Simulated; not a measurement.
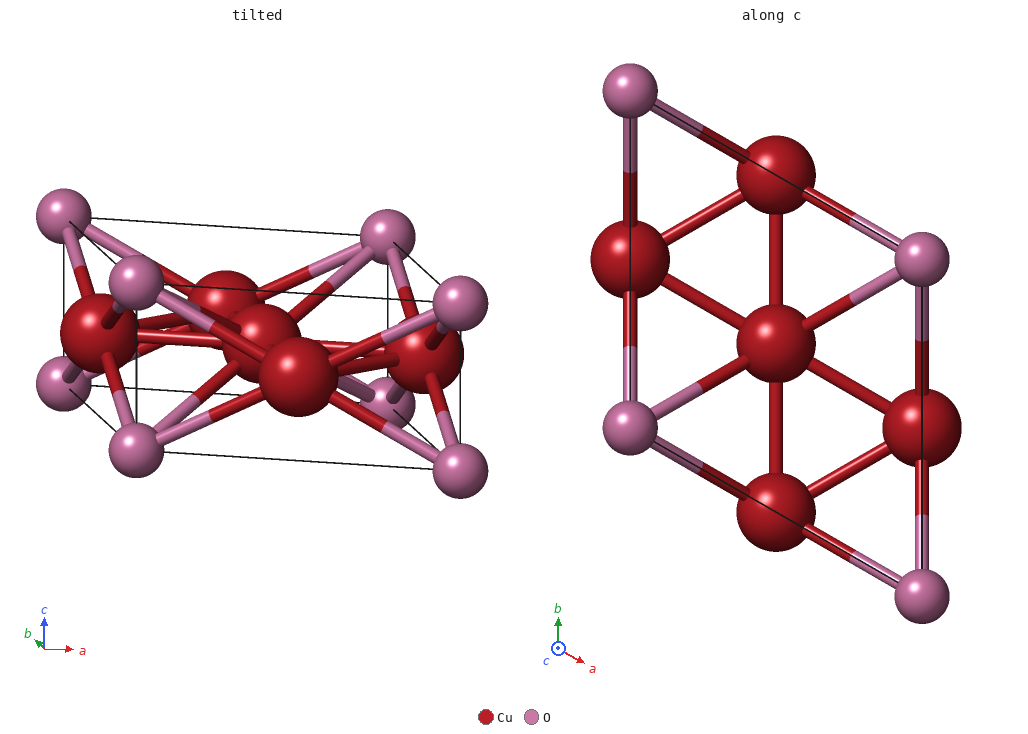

An orthographic ball-and-stick view of the structure, slightly off an axis and along the c axis. The conventional unit cell is outlined; an atom on or near a face, edge or corner is repeated at each equivalent position. Cell: a = 4.78 Å, b = 4.78 Å, c = 2.40 Å, α = 90.00°, β = 90.00°, γ = 120.00°.

Its origin is a random cell made by a generator, so it need not be a real form of the compound. Earlier steps of the study may have refined or changed the cell and positions. The program was used for an electronic-structure calculation on it.

Question: In words:

Answer: The solid is Cu₃O. It belongs to space group P6/mmm (No. 191) and has a primitive hexagonal lattice. Cell content 3 Cu, 1 O; Z = 1. Counting contacts within bonding distance, the coordination numbers are Cu 10 and O 12.

Results below were computed with an electronic-structure code, DFT PBE, scalar-relativistic, plane waves, PAW; the settings were a kinetic-energy cutoff of 420 eV, 12×12×18 k-points, Gaussian smearing of 0.1 eV, no spin polarisation.

Question: Classify it as metallic or gapped, with the value.

Answer: No gap: in this calculation bands cross the Fermi level.

Question: What net charge does each kind of atom have (Bader)?

Answer: Cu +0.23 e; O -0.69 e.

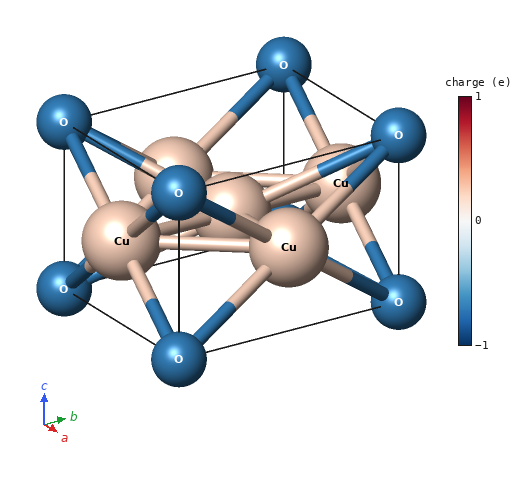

The atoms coloured by those charges. The run's cell of 4 atoms is drawn.

Question: Is the structure in equilibrium?

Answer: Yes. All forces vanish to within 0.01 eV/Å. The pressure is 0.0 GPa, close to zero.

Timing: the PBE single point behind this (4 atoms in its input) took 77 s of wall time on one thread of Arm Neoverse V2, with a peak memory of 0.62 GiB. Command: `dft run input.yaml --threads 1 --pin off --max-ram 2560MiB --backend cpu --events-out ev --progress --plain --runs-dir out`. The host was shared, and the program was a development build.
